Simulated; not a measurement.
Geometry relaxation of SrIrO3 (part 1 of 3)

The run: geometry relaxation of SrIrO3 (P4/mmm, 10 atoms in the cell). Method and program: DFT PBE, scalar-relativistic, plane waves, PAW, spin-polarised.

Figures and captions count atoms from 1; the log counts them from 0 in places.

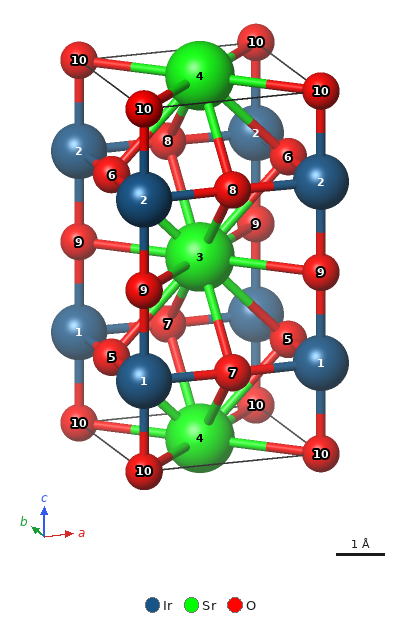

Fig. 1: The structure as given in the input (ball-and-stick view of the cell of the calculation, seen slightly off an axis; atoms are numbered from 1 in the order of the input).

**Results in brief**

- outcome: converged
- space group (tolerance 0.01 Å): P4/mmm (123) → Pm-3m (221)
- electrons treated: 90
- free energy: −34363.5842 eV
- Fermi energy: 12.805 eV
- gap on the k-point mesh: none (metallic)
- net moment of the cell: 0.35 μB
- integrated absolute moment: 0.35 μB
- pressure: 0.01 GPa
- final volume: 127.17 Å³
- largest force (length of the vector) at the end: under 0.001 eV/Å
- final cell: a = 3.990 Å, b = 3.990 Å, c = 7.987 Å, α = 90.00°, β = 90.00°, γ = 90.00°
- hardware: 4 threads of Arm Neoverse V1, 24 GiB of memory available, shared host
- wall time: 91 s (CPU time 5.8 min)
- peak memory: 0.68 GiB

**Remarks**

Spin–orbit coupling is left out, which matters for Ir.

**Input**
```yaml
crystal:
  lattice:
    - [3.9362, 0.0, 0.0]
    - [0.0, 3.9362, 0.0]
    - [0.0, 0.0, 7.88]
  atoms:
    - { symbol: Ir, position: [0.0, 0.0, 0.25009], spin: 1.0 }
    - { symbol: Ir, position: [0.0, 0.0, 0.74991], spin: 1.0 }
    - { symbol: Sr, position: [0.5, 0.5, 0.5] }
    - { symbol: Sr, position: [0.5, 0.5, 0.0] }
    - { symbol: O, position: [0.0, 0.5, 0.248] }
    - { symbol: O, position: [0.0, 0.5, 0.752] }
    - { symbol: O, position: [0.5, 0.0, 0.248] }
    - { symbol: O, position: [0.5, 0.0, 0.752] }
    - { symbol: O, position: [0.0, 0.0, 0.5] }
    - { symbol: O, position: [0.0, 0.0, 0.0] }
basis:
  ecutwfc: 420
  ecutrho_ratio: 4
kpoints:
  mp_grid: { grid: [6, 6, 4] }
hamiltonian:
  xc: pbe
scf:
  occupations: { method: gaussian, width: 0.05 }
output:
  forces: true
  stress: true
  eigenvalues: true
  populations: true
magnetization:
  spin_polarized: true
relax:
  f_tol: 0.01
  max_steps: 60
  cell: { stress_tol: 0.04 }
```

Run as:
```bash
dft run input.yaml --threads 4 --pin off --max-ram 10240MiB --backend cpu --events-out ev --progress --plain --runs-dir out
```

**Output**
```
Engine: dft, aarch64-unknown-linux-gnu
Pseudopotentials: kind: paw
Pseudopotential: Ir, paw, valence charge 17, recommended cutoff 420 eV (normal), Ir.paw
Pseudopotential: Sr, paw, valence charge 10, recommended cutoff 420 eV (normal), Sr.paw
Pseudopotential: O, paw, valence charge 6, recommended cutoff 420 eV (normal), O.paw
Functional definition: PBE
  parameter kappa = 0.804
  parameter beta = 0.06672455060314922
  exchange = pbe_x(kappa = kappa, mu = beta*pi^2/3)
  correlation = pbe_c(beta = beta)
Crystal: 10 atoms, lattice volume = 122.090 Å³
Basis set: ecut = 420 eV, 2435 PW (Γ), exchange–correlation on 54×54×108 points (8 copies of the dense FFT grid, shifted against one another)
Bands: 56, of which v1, the nominal top of the filled ones, is band 45 counted from 1 (44 counted from 0)
Symmetry: 16 space group operations
Space group: P4/mmm (ITA 123), of the structure as read, at distance tolerance 5.0e-5 Å
Magnetic group: BNS 123.339 (UNI 999), of the structure as read, at distance tolerance 5.0e-5 Å
k-points: 30 of 144
Non-local potential: Ir, projectors of the file, l = 0: 3, l = 1: 2, l = 2: 2, l = 3: 1
Non-local potential: Sr, projectors of the file, l = 0: 3, l = 1: 2, l = 2: 2
Non-local potential: O, projectors of the file, l = 0: 2, l = 1: 2, l = 2: 1
PAW form: soft (Blöchl's): semilocal exchange-correlation on the pseudo side does not see the compensation charge
PAW one-centre angular grid: Ir, 590 points (default); XC on 64 Gauss nodes
PAW one-centre angular grid: Sr, 110 points (default); XC on 64 Gauss nodes
PAW one-centre angular grid: O, 110 points (default); XC on 64 Gauss nodes
Initial density: superposition of atomic densities (chi_scale 0.1, normalization cell, long waves kept (reshape's long-wave potential 0.02 eV rms))
Starting moments: Σ|m| = 2 μB on 2 of 10 sites
Initial wavefunctions: pseudopotential atomic-orbital guess
Functional: x = pbe(κ = 0.804, μ = 0.2195149727645171), c = pbe(β = 0.06672455060314922)
SCF iter   1: F=—  HF=-34364.908724 eV  |F-HF|=—  |Δ(HF+E_count)|=         —  Δρ=4.54e-2 (↑4.54e-2 ↓3.56e-2)  dr2=6.19e0  dr2_m=7.84e-2  M=1.938 μB ∫|m|=1.974 μB  β_m=0.30  ethr=3.10e-3  ⟨swp⟩=8.5  Hψ=15263  notcnv=0  defer=7
Mixer restart at iter 1: flushing history
preconditioner: auto → Kerker (q_TF=auto, 2.593 Å⁻¹)  [metal: Δε(μ)=0.003 eV  Ē_g=13.012 eV  σ=0.050 eV  W_gap=0.04  n_scr=38 (ndim 8)  ℏωp=28.1 eV  f_vac=0.000  D(μ)=7.55/eV (n_scr^D=76)]
spin=Collinear: Kerker preconditioning applied to the charge; magnetization (m = ρ↑ − ρ↓) channel mixes plain (no charge-response kernel on spin).
SCF iter   2: F=—  HF=-34364.382541 eV  |F-HF|=—  |Δ(HF+E_count)|=   5.26e-1  Δρ=3.40e-2 (↑3.40e-2 ↓2.67e-2)  dr2=3.86e0  dr2_m=4.53e-2  M=1.908 μB ∫|m|=1.941 μB  β_m=0.65  ethr=3.10e-3  ⟨swp⟩=2.4  Hψ=4192  notcnv=0  defer=218
SCF iter   3: F=—  HF=-34363.392430 eV  |F-HF|=—  |Δ(HF+E_count)|=   9.90e-1  Δρ=6.94e-3 (↑5.40e-3 ↓6.94e-3)  dr2=1.87e-1  dr2_m=5.11e-3  M=1.772 μB ∫|m|=1.807 μB  β_m=0.82  ethr=3.10e-3  ⟨swp⟩=3.5  Hψ=6777  notcnv=0  defer=259
SCF iter   4: F=—  HF=-34363.459411 eV  |F-HF|=—  |Δ(HF+E_count)|=         —  Δρ=6.66e-3 (↑5.92e-3 ↓6.66e-3)  dr2=3.97e-2  dr2_m=3.00e-2  M=1.327 μB ∫|m|=1.361 μB  β_m=0.82  ethr=2.08e-4  ⟨swp⟩=3.0  Hψ=5867  notcnv=0  defer=288
Mixer restart at iter 4: flushing history
SCF iter   5: F=—  HF=-34363.456535 eV  |F-HF|=—  |Δ(HF+E_count)|=   2.88e-3  Δρ=3.08e-3 (↑3.08e-3 ↓2.94e-3)  dr2=9.14e-3  dr2_m=8.24e-3  M=1.174 μB ∫|m|=1.199 μB  β_m=0.91  ethr=4.41e-5  ⟨swp⟩=2.0  Hψ=5825  notcnv=0  defer=288
SCF iter   6: F=—  HF=-34363.457160 eV  |F-HF|=—  |Δ(HF+E_count)|=   6.25e-4  Δρ=2.55e-3 (↑2.16e-3 ↓2.55e-3)  dr2=3.04e-3  dr2_m=5.20e-3  M=0.964 μB ∫|m|=0.984 μB  β_m=0.96  ethr=1.02e-5  ⟨swp⟩=2.0  Hψ=5632  notcnv=0  defer=288
SCF iter   7: F=—  HF=-34363.461279 eV  |F-HF|=—  |Δ(HF+E_count)|=   4.12e-3  Δρ=2.45e-3 (↑2.45e-3 ↓2.42e-3)  dr2=2.35e-4  dr2_m=6.60e-3  M=0.586 μB ∫|m|=0.603 μB  β_m=0.30  ethr=3.38e-6  ⟨swp⟩=2.2  Hψ=6022  notcnv=0  defer=288
SCF iter   8: F=-34363.461613 eV  HF=-34363.461873 eV  |F-HF|=2.61e-4  |Δ(HF+E_count)|=   5.94e-4  Δρ=9.38e-4 (↑9.38e-4 ↓8.55e-4)  dr2=6.52e-4  dr2_m=7.68e-4  M=0.330 μB ∫|m|=0.339 μB  β_m=0.71  ethr=2.62e-7  ⟨swp⟩=3.1  Hψ=7064  notcnv=0  defer=282
SCF iter   9: F=-34363.461407 eV  HF=-34363.461865 eV  |F-HF|=4.58e-4  |Δ(HF+E_count)|=   8.46e-6  Δρ=1.55e-3 (↑1.55e-3 ↓1.54e-3)  dr2=2.00e-5  dr2_m=2.67e-3  M=0.402 μB ∫|m|=0.414 μB  β_m=0.77  ethr=2.62e-7  ⟨swp⟩=2.2  Hψ=6136  notcnv=0  defer=281
SCF iter  10: F=-34363.461939 eV  HF=-34363.461948 eV  |F-HF|=9.05e-6  |Δ(HF+E_count)|=   8.34e-5  Δρ=2.83e-4 (↑2.66e-4 ↓2.83e-4)  dr2=3.32e-5  dr2_m=7.57e-5  M=0.195 μB ∫|m|=0.198 μB  β_m=0.88  ethr=2.22e-8  ⟨swp⟩=3.6  Hψ=9037  notcnv=0  defer=281
SCF iter  11: F=-34363.461943 eV  HF=-34363.461959 eV  |F-HF|=1.60e-5  |Δ(HF+E_count)|=   1.15e-5  Δρ=3.23e-4 (↑3.08e-4 ↓3.23e-4)  dr2=5.40e-6  dr2_m=1.09e-4  M=0.164 μB ∫|m|=0.166 μB  β_m=0.94  ethr=2.22e-8  ⟨swp⟩=2.1  Hψ=6287  notcnv=0  defer=280
SCF iter  12: F=-34363.461928 eV  HF=-34363.461946 eV  |F-HF|=1.76e-5  |Δ(HF+E_count)|=   1.38e-5  Δρ=3.23e-4 (↑3.17e-4 ↓3.23e-4)  dr2=1.93e-6  dr2_m=1.14e-4  M=0.130 μB ∫|m|=0.131 μB  β_m=0.97  ethr=6.00e-9  ⟨swp⟩=2.7  Hψ=6432  notcnv=0  defer=280
SCF iter  13: F=-34363.461924 eV  HF=-34363.461934 eV  |F-HF|=1.02e-5  |Δ(HF+E_count)|=   1.12e-5  Δρ=2.43e-4 (↑2.43e-4 ↓2.25e-4)  dr2=3.88e-6  dr2_m=5.99e-5  M=0.111 μB ∫|m|=0.113 μB  β_m=0.99  ethr=2.14e-9  ⟨swp⟩=3.0  Hψ=6933  notcnv=0  defer=280
SCF iter  14: F=-34363.461951 eV  HF=-34363.461954 eV  |F-HF|=3.77e-6  |Δ(HF+E_count)|=   2.00e-5  Δρ=1.35e-4 (↑1.34e-4 ↓1.35e-4)  dr2=5.41e-7  dr2_m=2.01e-5  M=0.151 μB ∫|m|=0.153 μB  β_m=0.89  ethr=2.14e-9  ⟨swp⟩=3.0  Hψ=7254  notcnv=0  defer=280
SCF iter  15: F=-34363.461964 eV  HF=-34363.461966 eV  |F-HF|=1.66e-6  |Δ(HF+E_count)|=   1.13e-5  Δρ=9.15e-5 (↑9.15e-5 ↓9.02e-5)  dr2=5.95e-8  dr2_m=9.22e-6  M=0.179 μB ∫|m|=0.181 μB  β_m=0.94  ethr=6.01e-10  ⟨swp⟩=3.2  Hψ=7474  notcnv=0  defer=280
SCF iter  16: F=-34363.461969 eV  HF=-34363.461970 eV  |F-HF|=5.16e-7  |Δ(HF+E_count)|=   3.76e-6  Δρ=4.94e-5 (↑4.94e-5 ↓4.74e-5)  dr2=7.09e-8  dr2_m=2.61e-6  M=0.196 μB ∫|m|=0.198 μB  β_m=0.97  ethr=6.62e-11  ⟨swp⟩=4.0  Hψ=9259  notcnv=0  defer=280
SCF iter  17: F=-34363.461970 eV  HF=-34363.461970 eV  |F-HF|=4.50e-8  |Δ(HF+E_count)|=   9.42e-7  Δρ=1.19e-5 (↑1.19e-5 ↓1.09e-5)  dr2=7.58e-8  dr2_m=1.25e-7  M=0.213 μB ∫|m|=0.216 μB  β_m=0.99  ethr=6.62e-11  ⟨swp⟩=4.0  Hψ=9283  notcnv=0  defer=280
SCF iter  18: F=-34363.461970 eV  HF=-34363.461971 eV  |F-HF|=1.63e-8  |Δ(HF+E_count)|=   4.80e-8  Δρ=3.66e-6 (↑3.66e-6 ↓3.48e-6)  dr2=1.77e-8  dr2_m=1.33e-8  M=0.211 μB ∫|m|=0.214 μB  β_m=0.99  ethr=6.62e-11  ⟨swp⟩=2.1  Hψ=6101  notcnv=0  defer=277
SCF iter  19: F=-34363.461970 eV  HF=-34363.461971 eV  |F-HF|=5.45e-9  |Δ(HF+E_count)|=   1.56e-9  Δρ=3.15e-6 (↑3.07e-6 ↓3.15e-6)  dr2=4.59e-9  dr2_m=1.05e-8  M=0.209 μB ∫|m|=0.212 μB  β_m=1.00  ethr=1.96e-11  ⟨swp⟩=3.0  Hψ=6510  notcnv=0  defer=277
SCF iter  20: F=-34363.461971 eV  HF=-34363.461971 eV  |F-HF|=1.53e-9  |Δ(HF+E_count)|=   2.46e-9  Δρ=1.14e-6 (↑1.14e-6 ↓9.48e-7)  dr2=1.60e-9  dr2_m=1.12e-9  M=0.210 μB ∫|m|=0.213 μB  β_m=1.00  ethr=5.10e-12  ⟨swp⟩=2.1  Hψ=6076  notcnv=0  defer=277
SCF iter  21: F=-34363.461971 eV  HF=-34363.461971 eV  |F-HF|=1.89e-10  |Δ(HF+E_count)|=  5.82e-11  Δρ=4.49e-7 (↑4.49e-7 ↓3.64e-7)  dr2=2.50e-10  dr2_m=1.50e-10  M=0.210 μB ∫|m|=0.213 μB  β_m=1.00  ethr=1.78e-12  ⟨swp⟩=2.5  Hψ=6154  notcnv=0  defer=277
SCF iter  22: F=-34363.461971 eV  HF=-34363.461971 eV  |F-HF|=1.46e-11  |Δ(HF+E_count)|=  2.91e-11  Δρ=5.95e-8 (↑5.95e-8 ↓5.47e-8)  dr2=2.58e-11  dr2_m=5.61e-13  M=0.210 μB ∫|m|=0.213 μB  ethr=1.00e-12  ⟨swp⟩=9.5  Hψ=12847  notcnv=0
at 1 of the mixer's solves, the last at iteration 7, it left a direction of its history that read negative out of its fit and stepped the other way along it
SCF 1 converged in 22 iterations: F = -34363.461971 eV  dr2 = 2.58e-11
  greatest PAW one-centre occupation: 1.000 electrons in one spin orbital (limit 2), on the Ir atom at site 1 (counted from 0), in its partial waves of l = 0
relax step   1: F+E_penalty+E_count = -34363.46197051 eV  Δ(F+E_penalty+E_count) = +0.000e0 eV  max|allowed force component| = 3.397e-2 eV/Å  Δτ_max = 0.0000 Å  P = +7.943 GPa  Ω = 122.090 Å³  (22 SCF iters, dr2 threshold 1.00e-7 eV, accepted)
Crystal: 10 atoms, lattice volume = 127.410 Å³
Basis set: ecut = 420 eV, 2475 PW (Γ), exchange–correlation on 54×54×108 points (8 copies of the dense FFT grid, shifted against one another)
Initial density: handed on by an earlier stage of this run
Starting moments: Σ|m| = 2 μB on 2 of 10 sites; this step starts from the density that it was given
Initial wavefunctions: those handed on with the density
iter 1 solved again at ethr=3.76e-5 eV; its pass at ethr=3.10e-3 eV (dr2=3.38e-2 eV) is discarded
```
